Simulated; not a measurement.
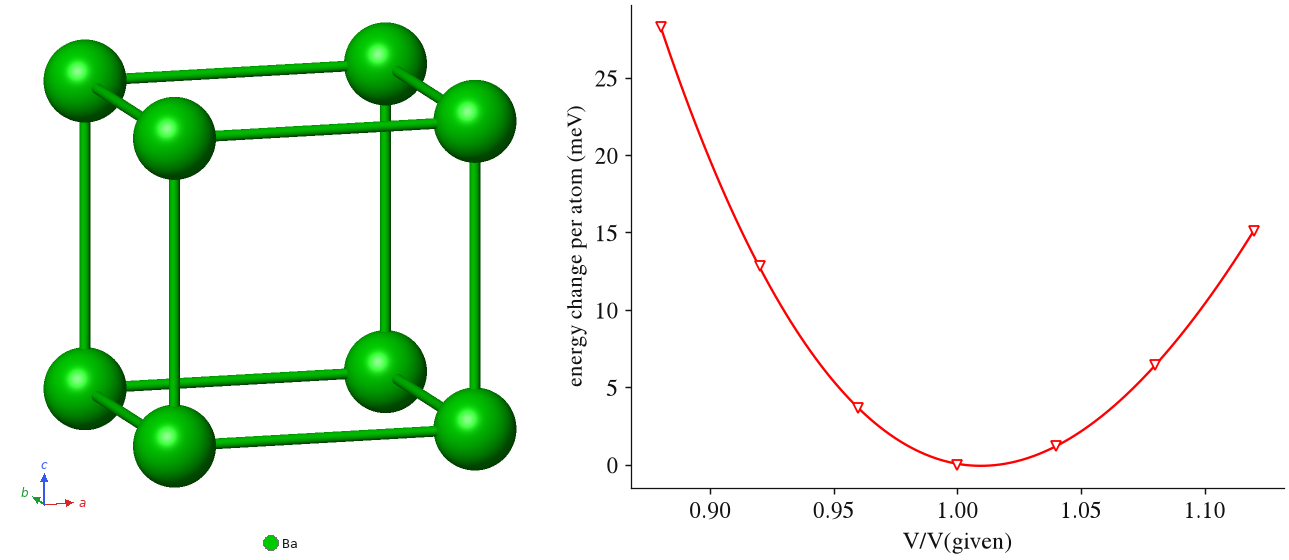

The plot gives the computed energy change per atom against V/V(given) for Ba, space group Pm-3m (No. 221). The conventional cell is drawn beside the plot.

The given structure:
```
CELL_PARAMETERS angstrom
3.80807 0.00000 0.00000
0.00000 3.80807 0.00000
0.00000 0.00000 3.80807
ATOMIC_POSITIONS crystal
Ba 0.00000 0.00000 0.00000
```

Calculation: plane-wave DFT, scalar-relativistic PAW made under PBE with cores redone for the functional, no dispersion; the given relaxed cell is scaled uniformly, energy at zero smearing counts from the unscaled cell, pressure at the given Fermi-Dirac smearing is positive in compression. Level: PBEsol, no spin polarisation.

wave cutoff 420 eV; smearing width 0.1 eV; k mesh 9×9×9.

V(given) is 55.22 Å³/atom.

From this curve and the settings, what does the calculation give for the pressure at the same points?

The pressure falls from 1.33 GPa at V/V(given) 0.88 to −0.68 GPa at 1.12, and changes sign near 1.01.

```json
{"V/V(given)": "0.88", "pressure (GPa)": "1.33"}
{"V/V(given)": "0.92", "pressure (GPa)": "0.85"}
{"V/V(given)": "0.96", "pressure (GPa)": "0.43"}
{"V/V(given)": "1.00", "pressure (GPa)": "0.07"}
{"V/V(given)": "1.04", "pressure (GPa)": "-0.23"}
{"V/V(given)": "1.08", "pressure (GPa)": "-0.48"}
{"V/V(given)": "1.12", "pressure (GPa)": "-0.68"}
```

Run times: 7 timed runs behind this (PBEsol equation of state) took 0.87 to 1.1 s of wall time each (median 0.97 s), on 2 threads (processor not recorded). The program was a development build.
